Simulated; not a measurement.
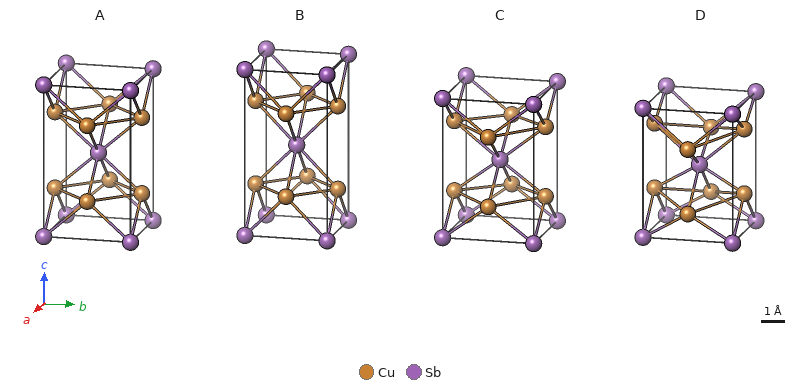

4 geometries from one relaxation of crystalline Cu2Sb (built on the tetragonal zirconia_137 type) (coarse preliminary run), in shuffled order. The picture is a ball-and-stick view of the cell of the calculation, seen slightly off an axis.

Case: tetragonal zirconia type (P4_2/nmc, No. 137).

Level of theory: DFT PBE, scalar-relativistic, plane waves, PAW. Set-up: plane-wave cutoff 420 eV; k-point mesh 4 × 4 × 4; occupations gaussian; smearing width 0.1 eV; no spin polarisation; cell and atoms relaxed; force threshold 0.04 eV/Å; at most 70 steps.

Put them in the order of the run, from the start to the converged end.

D, C, A, B. They are steps 0, 2, 9, 16, at +252 meV per atom, +28.1 meV per atom, +12.0 meV per atom relative to the last. After 12 accepted moves (16 points after the start) the energy has fallen by 252 meV per atom. The largest force component goes from 1.7 to 0.00075 eV/Å. The pressure goes from 16.87 to 0.05 GPa. The line search rejected the trial step at point 12 of the run, counted from 0. The SCF was repeated 3 times at an unchanged geometry on a basis and grid sized afresh for the cell, which shifted the energy by 3.4 meV per atom at most. The largest moves relative to the cell, 0.36 Å, are those of Cu atoms. Sb stays in place. The drawn cell changes as follows: a = b 4.116 → 3.776 Å (−8.3 %), c 5.926 → 7.622 Å (+28.6 %); the volume changes by +8.2 %. Among the contacts that change: Cu–Sb 2.384 → 2.682 Å, Cu–Cu 2.964 → 2.670 Å, Cu–Sb 2.708 → 2.683 Å. The space group (tolerance 0.01 Å) goes from P4_2/nmc (No. 137) to I4/mmm (No. 139). Cost: 84 s on 1 thread of Intel(R) Xeon(R) 6975P-C (Granite Rapids), with other jobs on the host, peak memory 0.48 GiB.

Limits of the set-up: the k-point mesh is coarse for a cell with partly filled bands.
